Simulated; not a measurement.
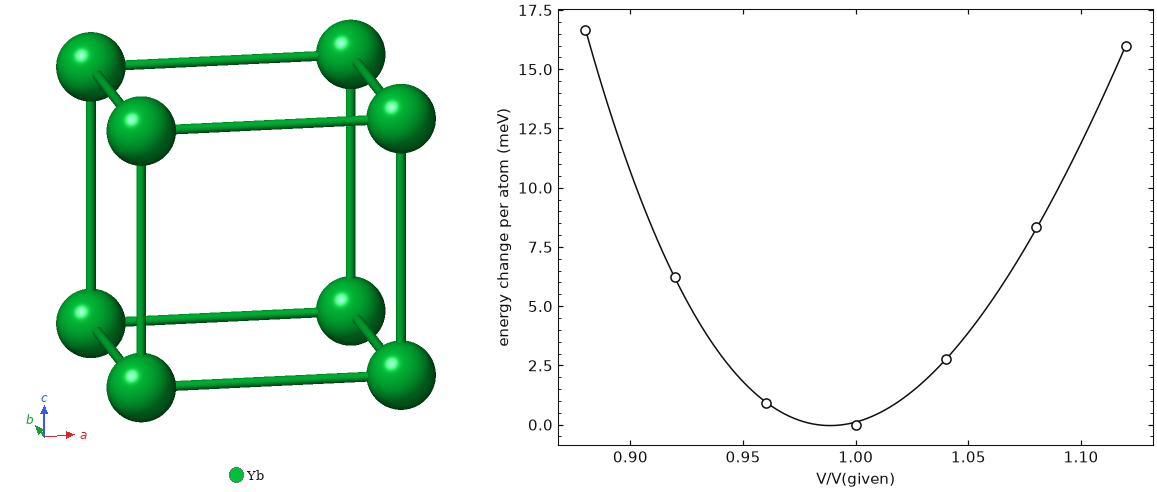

The plot gives the computed energy change per atom against V/V(given) for Yb, space group Pm-3m (No. 221). The conventional cell is drawn beside the plot.

Starting cell:
```xyz
1
Lattice="3.4970 0.0000 0.0000 0.0000 3.4970 0.0000 0.0000 0.0000 3.4970" Properties=species:S:1:pos:R:3 pbc="T T T"
Yb    0.0000    0.0000    0.0000
```

How it was computed, with an electronic-structure code: plane-wave DFT, scalar-relativistic PAW made under PBE with cores redone for the functional, no dispersion; the given relaxed cell is scaled uniformly, energy at zero smearing counts from the unscaled cell, pressure at the given Fermi-Dirac smearing is positive in compression. Level: BLYP, no spin polarisation.

wave cutoff 420 eV; smearing width 0.1 eV; k mesh 10×10×10.

V(given) is 42.76 Å³/atom.

From this curve and the settings, what does the calculation give for the pressure at the same points?

The pressure falls from 1.38 GPa at V/V(given) 0.88 to −0.68 GPa at 1.12, and changes sign near 1.00.

| V/V(given) | pressure (GPa) |
| --- | --- |
| 0.88 | 1.38 |
| 0.92 | 0.82 |
| 0.96 | 0.36 |
| 1.00 | −0.01 |
| 1.04 | −0.30 |
| 1.08 | −0.52 |
| 1.12 | −0.68 |

Time and hardware: 7 timed runs behind this (BLYP equation of state) took 0.69 to 0.97 s of wall time each (median 0.72 s), on 2 threads (processor not recorded). The program was a development build.
